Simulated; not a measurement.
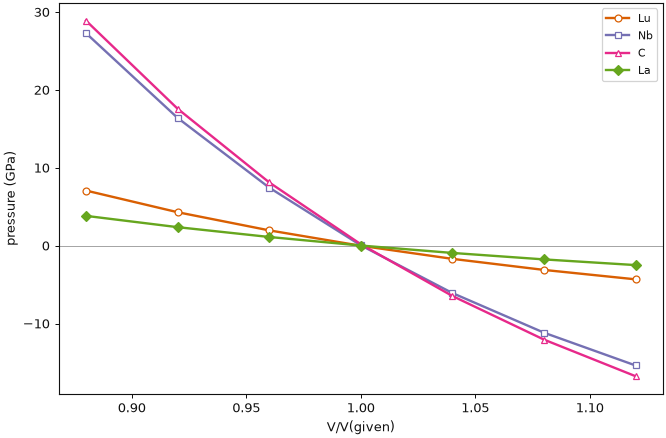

The picture above shows the pressure against V/V(given), with one curve for each element, for C, La, Lu and Nb (all in space group P6/mmm (No. 191)).

How it was computed, with an electronic-structure code: plane-wave DFT, scalar-relativistic PAW made under PBE with cores redone for the functional, no dispersion; the given relaxed cell is scaled uniformly, energy at zero smearing counts from the unscaled cell, pressure at the given Fermi-Dirac smearing is positive in compression. Level: r2SCAN, no spin polarisation.

wave cutoff 500 eV; smearing width 0.1 eV.

Settings that differ: Lu: k mesh 8×8×11; Nb: k mesh 9×9×13; C: k mesh 7×7×27; La: k mesh 7×7×10; V(given) differs: Lu 28.90 Å³/atom, Nb 18.38 Å³/atom, C 13.03 Å³/atom, La 37.44 Å³/atom.

The numbers behind the figure:

Lu:
```
V/V(given)  pressure (GPa)
      0.88            7.08
      0.92            4.30
      0.96            1.97
      1.00           -0.01
      1.04           -1.69
      1.08           -3.11
      1.12           -4.32
```

Nb:
```
V/V(given)  pressure (GPa)
      0.88           27.29
      0.92           16.41
      0.96            7.46
      1.00            0.05
      1.04           -6.08
      1.08          -11.17
      1.12          -15.38
```

C:
```
V/V(given)  pressure (GPa)
      0.88           28.90
      0.92           17.59
      0.96            8.13
      1.00            0.19
      1.04           -6.46
      1.08          -12.06
      1.12          -16.76
```

La:
```
V/V(given)  pressure (GPa)
      0.88            3.83
      0.92            2.38
      0.96            1.12
      1.00            0.02
      1.04           -0.93
      1.08           -1.76
      1.12           -2.49
```

Cost: 28 timed runs behind this (r2SCAN equation of state; inputs of 3 atoms) needed 9.1 to 70 s of wall time each (median 24 s), on one thread of Intel Xeon Platinum 8259CL (Skylake/Cascade Lake). Launch command: `dft run input.yaml --threads 1 --pin off --max-ram 3584MiB --backend cpu --events-out ev --progress --plain --runs-dir out`. The hosts were shared, and the program was a development build.
